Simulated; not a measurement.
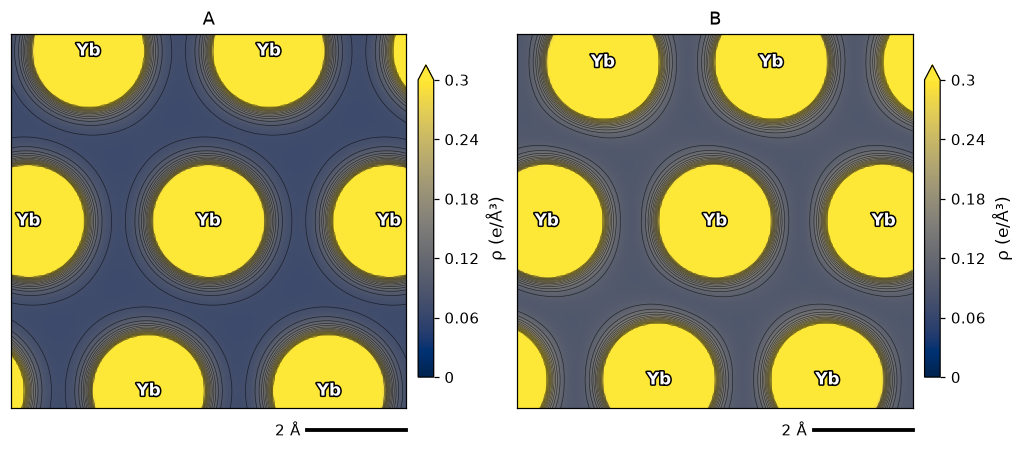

Yb. The valence charge density (pseudo) of two cells that differ in size, on the (011̄) plane of each (indices in the axes of the calculation cell), at one length scale and on one colour scale: A has 37.4 Å³ an atom and B 30.5.

Theory: DFT, PBE, plane waves (420 eV) with PAW, scalar-relativistic.

Q: What does the compression do to the bonding and the properties?

A: From the larger cell to the smaller, the shortest Yb–Yb contact goes from 3.65 to 3.41 Å, and the density at its midpoint from 0.07 to 0.09 e/Å³; the pressure goes from −1.3 to 3.3 GPa.

Timing: of two timed runs behind this (PBE equation of state), the shorter needed 4.8 s of wall time and the longer 5 s, on one thread of Intel Xeon Platinum 8259CL (Skylake/Cascade Lake). Shared hosts; development build.
